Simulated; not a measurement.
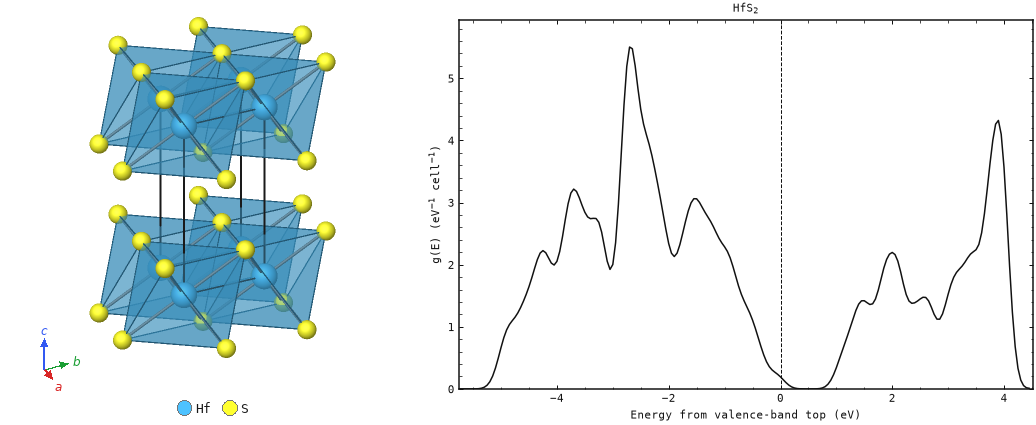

Density of states, beside the structure. Energies are counted from the top of the valence band. The curve is built from the levels of the k mesh with Gaussians 0.3 eV wide, which also blur the band edges.

System: HfS$_{2}$, space group P-3m1, 3 atoms in the cell, 1T (CdI2) bulk type, uniaxial (z) strain −1.0%.

```yaml
crystal:
  lattice:
    - [3.63030, 0.00000, 0.00000]
    - [-1.81515, 3.14393, 0.00000]
    - [0.00000, 0.00000, 5.81957]
  atoms:
    - { symbol: Hf, position: [0.00000, 0.00000, 0.00000] }
    - { symbol: S, position: [0.33333, 0.66667, 0.24675] }
    - { symbol: S, position: [0.66667, 0.33333, 0.75325] }
```

Level of theory: DFT, PBE, plane waves, PAW, no spin polarisation, 12×12×4 k mesh, 420 eV cutoff, Fermi-Dirac smearing of 0.02 eV.

> Metal or insulator, going by the density of states?

There is a gap; over the k points computed it is 0.98 eV (indirect; the smallest direct gap is 1.87 eV).

> How wide is the upper valence band?

The upper group of valence states starts about 5.1 eV under the valence-band top, with a gap beneath it; it holds about 12 electrons a cell.

Spin-orbit coupling is left out, which matters for Hf.

The PBE single point behind this (3 atoms in its input) took 2.5 s of wall time on 2 threads of AMD EPYC 7R13 (Zen 3), with a peak memory of 0.61 GiB. Launch command: `dft run input.yaml --threads 2 --pin off --max-ram 20275MiB --backend cpu --events-out ev --progress --plain --runs-dir out`. The host was shared with other jobs. The program was a development build.
